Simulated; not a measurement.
Run report: LaAs, geometry relaxation (part 2 of 2)

The same run, continued: LaAs (Fm-3m, 2 atoms in the cell); DFT, LDA, plane waves, PAW, no spin polarisation; cutoff 420 eV, 6×6×6 k-mesh, Fermi–Dirac smearing of 0.02 eV. The structure was built on a prototype by a generator. The geometry comes from this level: PBE.

Geometry of the input (Å; fractional positions):
```
0.0000  3.0985  3.0985
3.0985  0.0000  3.0985
3.0985  3.0985  0.0000
La 0.0000  0.0000  0.0000
As 0.5000  0.5000  0.5000
```

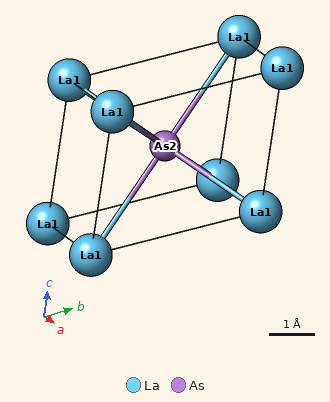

Figure 1. The geometry at step 2 of the log (ball-and-stick view of the cell of the calculation, seen slightly off an axis; atoms are numbered from 1 in the order of the input).

The program's output, continued:
```
SCF iter   1: F=—  HF=-10852.889918 eV  |F-HF|=—  |Δ(HF+E_count)|=         —  Δρ=2.68e-3  dr2=7.44e-3  ethr=2.76e-5  ⟨swp⟩=1.1  Hψ=2075  notcnv=0
preconditioner: auto → none  [insulator: Δε(μ)=0.250 eV  Ē_g=10.957 eV  σ=0.020 eV  W_gap=1.00  n_scr=14 (ndim 8)  ℏωp=18.5 eV  f_vac=0.000  D(μ)=0.01/eV (n_scr^D=0)  ε∞_Penn≈3.9]
SCF iter   2: F=—  HF=-10852.887686 eV  |F-HF|=—  |Δ(HF+E_count)|=   2.23e-3  Δρ=1.46e-3  dr2=1.65e-3  ethr=2.76e-5  ⟨swp⟩=3.6  Hψ=547  notcnv=0
SCF iter   3: F=—  HF=-10852.887150 eV  |F-HF|=—  |Δ(HF+E_count)|=   5.36e-4  Δρ=5.79e-4  dr2=1.47e-4  ethr=6.36e-6  ⟨swp⟩=3.2  Hψ=549  notcnv=0
SCF iter   4: F=—  HF=-10852.887067 eV  |F-HF|=—  |Δ(HF+E_count)|=   8.33e-5  Δρ=1.05e-4  dr2=4.13e-6  ethr=5.66e-7  ⟨swp⟩=2.1  Hψ=346  notcnv=0
SCF iter   5: F=-10852.887065 eV  HF=-10852.887065 eV  |F-HF|=1.33e-8  |Δ(HF+E_count)|=   2.12e-6  Δρ=1.11e-5  dr2=2.57e-8  ethr=7.69e-10  ⟨swp⟩=6.6  Hψ=1875  notcnv=0
SCF 3 converged in 5 iterations: F = -10852.887065 eV  dr2 = 2.57e-8
relax step   3: F+E_penalty+E_count = -10852.88706475 eV  Δ(F+E_penalty+E_count) = -4.962e-2 eV  max|allowed force component| = 1.183e-30 eV/Å  Δτ_max = 0.0000 Å  P = -0.345 GPa  Ω = 56.105 Å³  energy of the carried Pulay correction = +3.158e-4 eV  (5 SCF iters, dr2 threshold 2.00e-7 eV, accepted)
Crystal: 2 atoms, lattice volume = 55.857 Å³
iter 1 solved again at ethr=7.08e-8 eV; its pass at ethr=3.10e-3 eV (dr2=1.84e-5 eV) is discarded
SCF iter   1: F=—  HF=-10852.887372 eV  |F-HF|=—  |Δ(HF+E_count)|=         —  Δρ=1.48e-4  dr2=2.15e-5  ethr=7.08e-8  ⟨swp⟩=2.6  Hψ=2043  notcnv=0
preconditioner: auto → none  [insulator: Δε(μ)=0.193 eV  Ē_g=10.943 eV  σ=0.020 eV  W_gap=0.98  n_scr=14 (ndim 8)  ℏωp=18.6 eV  f_vac=0.000  D(μ)=0.05/eV (n_scr^D=0)  ε∞_Penn≈3.9]
SCF iter   2: F=—  HF=-10852.887366 eV  |F-HF|=—  |Δ(HF+E_count)|=   6.55e-6  Δρ=8.50e-5  dr2=5.26e-6  ethr=7.08e-8  ⟨swp⟩=2.6  Hψ=457  notcnv=0
SCF iter   3: F=—  HF=-10852.887364 eV  |F-HF|=—  |Δ(HF+E_count)|=   1.62e-6  Δρ=3.62e-5  dr2=6.16e-7  ethr=2.02e-8  ⟨swp⟩=2.8  Hψ=462  notcnv=0
SCF iter   4: F=-10852.887364 eV  HF=-10852.887364 eV  |F-HF|=9.50e-9  |Δ(HF+E_count)|=   3.01e-7  Δρ=5.80e-6  dr2=1.46e-8  ethr=7.69e-10  ⟨swp⟩=7.9  Hψ=1675  notcnv=0
SCF 4 converged in 4 iterations: F = -10852.887364 eV  dr2 = 1.46e-8
relax step   4: F+E_penalty+E_count = -10852.88736390 eV  Δ(F+E_penalty+E_count) = -2.992e-4 eV  max|allowed force component| = 1.775e-30 eV/Å  Δτ_max = 0.0000 Å  P = -0.010 GPa  Ω = 55.857 Å³  energy of the carried Pulay correction = +3.397e-4 eV  (4 SCF iters, dr2 threshold 2.00e-7 eV, accepted)
Initial wavefunctions: pseudopotential atomic-orbital guess (no wavefunctions were taken with the density)
iter 1 solved again at ethr=5.16e-8 eV; its pass at ethr=3.10e-3 eV (dr2=1.34e-5 eV) is discarded
SCF iter   1: F=—  HF=-10852.887082 eV  |F-HF|=—  |Δ(HF+E_count)|=         —  Δρ=3.24e-5  dr2=1.59e-7  ethr=5.16e-8  ⟨swp⟩=3.2  Hψ=1895  notcnv=0
preconditioner: auto → none  [insulator: Δε(μ)=0.195 eV  Ē_g=10.945 eV  σ=0.020 eV  W_gap=0.98  n_scr=14 (ndim 8)  ℏωp=18.6 eV  f_vac=0.000  D(μ)=0.04/eV (n_scr^D=0)  ε∞_Penn≈3.9]
SCF iter   2: F=—  HF=-10852.887082 eV  |F-HF|=—  |Δ(HF+E_count)|=   1.72e-7  Δρ=1.97e-5  dr2=8.63e-8  ethr=6.10e-10  ⟨swp⟩=2.0  Hψ=463  notcnv=0
SCF iter   3: F=—  HF=-10852.887082 eV  |F-HF|=—  |Δ(HF+E_count)|=   8.87e-9  Δρ=7.34e-6  dr2=2.03e-8  ethr=3.32e-10  ⟨swp⟩=2.0  Hψ=334  notcnv=0
SCF iter   4: F=—  HF=-10852.887082 eV  |F-HF|=—  |Δ(HF+E_count)|=   4.19e-9  Δρ=2.23e-6  dr2=3.82e-9  ethr=7.80e-11  ⟨swp⟩=2.0  Hψ=481  notcnv=0
SCF iter   5: F=—  HF=-10852.887082 eV  |F-HF|=—  |Δ(HF+E_count)|=   1.06e-9  Δρ=3.57e-7  dr2=2.32e-11  ethr=1.47e-11  ⟨swp⟩=2.4  Hψ=364  notcnv=0
SCF iter   6: F=-10852.887082 eV  HF=-10852.887082 eV  |F-HF|=0.00e0  |Δ(HF+E_count)|=  7.28e-12  Δρ=9.47e-8  dr2=1.26e-12  ethr=1.00e-12  ⟨swp⟩=5.2  Hψ=1171  notcnv=0
SCF 5 converged in 6 iterations: F = -10852.887082 eV  dr2 = 1.26e-12
relax step   5: F+E_penalty+E_count = -10852.88708213 eV  Δ(F+E_penalty+E_count) = +2.818e-4 eV  max|allowed force component| = 1.315e-30 eV/Å  Δτ_max = 0.0000 Å  P = -0.014 GPa  Ω = 55.857 Å³  stress off target by 1.42e-2 GPa  SCF on the basis re-selected at this cell (its energy is not comparable with the rows above)  (6 SCF iters)
basis re-selected at this cell: Δ(F+E_penalty+E_count) = +2.818e-4 eV, ΔP = -0.004 GPa vs the last step (what re-selecting the basis moved, of the pressure what is left beyond the Pulay correction that the steps carried, after the strain that the cell walked since its last selection, with what the two solves' SCF thresholds leave and, on support functions, any second-order correction that the steps lacked; it is no measure of the basis error at this ecutwfc). This SCF's stress stands 1.42e-2 GPa from its target on what of the cell is left free (relax.cell.stress_tol is 5.00e-2 GPa) and its largest allowed force component is 1.31e-30 eV/Å (relax.f_tol is 5.00e-3 eV/Å): within both
SCF converged after 6 iterations
Free energy (F): -10852.887082 eV
Harris-Foulkes:  -10852.887082 eV  (|F-HF|=0.00e0)
Internal energy: -10852.886974 eV  (E = F + TS)
E sigma→0 (E₀):  -10852.887028 eV
Entropy (-TS):   -0.000108 eV (-0.054 meV/atom)
Fermi energy:    10.173766 eV
--- Per-component energies (eV) ---
  E_band       = -260.175367
  E_kinetic    = 297.531553
  E_local      = -2200.365766  (includes V_loc(G=0)·N_el)
  E_nonlocal   = -565.896896
  E_hartree    = 1138.799508
  E_xc         = -218.513706
  E_vxc        = -228.526987  (∫ρ·V_xc dr)
  E_paw        = -6997.892965  (= ΣΔE_a)
  E_vpaw       = 159.483711  (= ΣTr[D̂ρ^β])
  E_aug_tail   = 0.000009  (compensation charges beyond the density's cutoff)
  E_ewald      = -2308.946656
  E_core_change = 2.397946  (= ΣΔE_core)
  E_smearing   = -0.000108  (= −TS)
  E_closure    = 0.000000  (closes the sum)
  Σ components = -10852.887082   (vs F -10852.887082, Δ=0.00e0)
--- Forces (eV/Å), atoms counted from 1 ---
  atom   1  La    -0.00000000    -0.00000000    -0.00000000
  atom   2  As     0.00000000     0.00000000    -0.00000000
  max |Σ_I F_I| component: 1.31e-30 eV/Å
--- Stress (GPa, compression-positive) ---
       -0.014235      -0.000000       0.000000
       -0.000000      -0.014235      -0.000000
       -0.000000      -0.000000      -0.014235
  P = ⅓ Tr σ = -0.0142 GPa (-0.142 kbar)
--- Band table (eV; the first three rows and the last of 16) ---
  k-point 0: bands = ["-23.8837", "-23.8837", "-23.8706", "-23.8706", "-23.8706", "-21.7076", "-5.2092", "-5.2092", "-5.2092", "0.2036", "10.3228", "10.3228", "10.3228", "11.8278", "11.8278", "11.8278", "12.5815"]
  k-point 1: bands = ["-23.8838", "-23.8838", "-23.8706", "-23.8705", "-23.8705", "-21.6960", "-5.4121", "-5.2187", "-5.2187", "0.5644", "9.1195", "9.6103", "9.6103", "11.8284", "12.1579", "12.1579", "12.8722"]
  k-point 2: bands = ["-23.8840", "-23.8840", "-23.8705", "-23.8703", "-23.8703", "-21.6725", "-5.7691", "-5.2372", "-5.2372", "1.2913", "7.5787", "8.7519", "8.7519", "12.1382", "12.6271", "12.6271", "13.0010"]
  k-point 15: bands = ["-23.8886", "-23.8836", "-23.8706", "-23.8701", "-23.8698", "-21.6395", "-5.6277", "-5.4795", "-5.4534", "0.8630", "8.7679", "9.1080", "9.2140", "11.5333", "12.6680", "12.8936", "12.9377"]
--- Relaxed structure (4 steps of the walk, 4 accepted, 1 SCFs on fresh bases) ---
  F+E_penalty+E_count = -10852.88708213 eV   max|allowed force component| = 1.315e-30 eV/Å   (the final SCF, on the basis selected at the relaxed cell)
  cell:  # Å, volume = 55.8567 Å³
    - [1.2547353612080952e-33, 3.033995772487893, 3.033995772487893]
    - [3.033995772487893, 2.8597775553550935e-33, 3.033995772487893]
    - [3.033995772487893, 3.033995772487893, -5.859677837829928e-34]
  atoms:
    - { symbol: La, position: [9.116373861914113e-34, -8.70199323182711e-34, -4.558186930957123e-34] }
    - { symbol: As, position: [0.5, 0.5, 0.5] }
```

File rho_z.tsv:
```
# z_ang	rho[e/angstrom^3]
# format = dft-planar-average/11
# lattice	0.000000000	3.033995772	3.033995772
# lattice	3.033995772	0.000000000	3.033995772
# lattice	3.033995772	3.033995772	-0.000000000
# sites	2
# site	57	-0.000000000	0.000000000	0.000000000
# site	33	3.033995772	3.033995772	3.033995772
0.000000	3.987857e-1
0.143024	3.965779e-1
0.286048	3.899148e-1
0.429072	3.782012e-1
0.572096	3.599551e-1
0.715120	3.345053e-1
0.858144	3.045936e-1
1.001168	2.767889e-1
1.144191	2.601912e-1
1.287215	2.665685e-1
1.430239	3.130702e-1
1.573263	4.222669e-1
1.716287	6.078980e-1
1.859311	8.454103e-1
2.002335	1.056064e0
2.145359	1.141521e0
2.288383	1.056064e0
2.431407	8.454103e-1
2.574431	6.078980e-1
2.717455	4.222669e-1
2.860479	3.130702e-1
3.003503	2.665685e-1
3.146527	2.601912e-1
3.289550	2.767889e-1
3.432574	3.045936e-1
3.575598	3.345053e-1
3.718622	3.599551e-1
3.861646	3.782012e-1
4.004670	3.899148e-1
4.147694	3.965779e-1
```

File v_z.tsv:
```
# z_ang	v_es[eV]	v_tot[eV]
# format = dft-planar-average/11
# xc	lda
# density_cutoff_ev	1680
# datasets	La=:simpson_from_first_knot:soft:shift=-2456220	As=:simpson_from_first_knot:soft:shift=-2667139
# lattice	0.000000000	3.033995772	3.033995772
# lattice	3.033995772	0.000000000	3.033995772
# lattice	3.033995772	3.033995772	-0.000000000
# sites	2
# site	57	-0.000000000	0.000000000	0.000000000
# site	33	3.033995772	3.033995772	3.033995772
0.000000	2.449450e0	-8.037067e0
0.143024	2.461194e0	-8.016877e0
0.286048	2.573546e0	-7.880639e0
0.429072	2.941645e0	-7.468044e0
0.572096	3.662447e0	-6.667437e0
0.715120	4.717953e0	-5.491253e0
0.858144	5.926988e0	-4.137954e0
1.001168	6.964654e0	-2.964036e0
1.144191	7.632356e0	-2.192887e0
1.287215	7.998533e0	-1.768869e0
1.430239	8.315527e0	-1.449312e0
1.573263	8.742473e0	-1.073951e0
1.716287	9.269077e0	-6.304364e-1
1.859311	9.792593e0	-1.882220e-1
2.002335	1.017762e1	1.425788e-1
2.145359	1.031957e1	2.663512e-1
2.288383	1.017762e1	1.425788e-1
2.431407	9.792593e0	-1.882220e-1
2.574431	9.269077e0	-6.304364e-1
2.717455	8.742473e0	-1.073951e0
2.860479	8.315527e0	-1.449312e0
3.003503	7.998533e0	-1.768869e0
3.146527	7.632356e0	-2.192887e0
3.289550	6.964654e0	-2.964036e0
3.432574	5.926988e0	-4.137954e0
3.575598	4.717953e0	-5.491253e0
3.718622	3.662447e0	-6.667437e0
3.861646	2.941645e0	-7.468044e0
4.004670	2.573546e0	-7.880639e0
4.147694	2.461194e0	-8.016877e0
```

Trajectory as extended XYZ (Å, eV, eV/Å), 5 frames, from step=1 to step=5:
```
2
Lattice="0.0000 3.0985 3.0985 3.0985 0.0000 3.0985 3.0985 3.0985 0.0000" Properties=species:S:1:pos:R:3:forces:R:3 step=1 energy=-10852.83611 pressure_GPa=-4.24
La    0.0000    0.0000    0.0000    0.0000   0.0000   0.0000
As    3.0985    3.0985    3.0985    0.0000   0.0000   0.0000
2
Lattice="0.0000 2.9730 2.9730 2.9730 0.0000 2.9730 2.9730 2.9730 0.0000" Properties=species:S:1:pos:R:3:forces:R:3 step=2 energy=-10852.83745 pressure_GPa=5.03
La    0.0000    0.0000    0.0000    0.0000   0.0000   0.0000
As    2.9730    2.9730    2.9730    0.0000   0.0000   0.0000
2
Lattice="0.0000 3.0385 3.0385 3.0385 0.0000 3.0385 3.0385 3.0385 0.0000" Properties=species:S:1:pos:R:3:forces:R:3 step=3 energy=-10852.88707 pressure_GPa=-0.34
La    0.0000    0.0000    0.0000    0.0000   0.0000   0.0000
As    3.0385    3.0385    3.0385    0.0000   0.0000   0.0000
2
Lattice="0.0000 3.0340 3.0340 3.0340 0.0000 3.0340 3.0340 3.0340 0.0000" Properties=species:S:1:pos:R:3:forces:R:3 step=4 energy=-10852.88736 pressure_GPa=-0.01
La    0.0000    0.0000    0.0000    0.0000   0.0000   0.0000
As    3.0340    3.0340    3.0340    0.0000   0.0000   0.0000
2
Lattice="0.0000 3.0340 3.0340 3.0340 0.0000 3.0340 3.0340 3.0340 0.0000" Properties=species:S:1:pos:R:3:forces:R:3 step=5 energy=-10852.88708 pressure_GPa=-0.01
La    0.0000    0.0000    0.0000    0.0000   0.0000   0.0000
As    3.0340    3.0340    3.0340    0.0000   0.0000   0.0000
```

Results in brief:

| quantity | value |
| --- | --- |
| outcome | converged |
| space group (tolerance 0.01 Å) | Fm-3m (225) |
| electrons treated | 26 |
| free energy | −10852.8871 eV |
| Fermi energy | 10.174 eV |
| band gap | none (metallic) |
| pressure | −0.01 GPa |
| final volume | 55.86 Å³ |
| largest force (length of the vector) at the end | under 0.001 eV/Å |
| final cell | a = 4.291 Å, b = 4.291 Å, c = 4.291 Å, α = 60.00°, β = 60.00°, γ = 60.00° |
| hardware | 2 threads of Arm Neoverse N1, 16 GiB of memory available, shared host |
| wall time | 5.9 s (CPU time 11 s) |
| peak memory | 0.34 GiB |
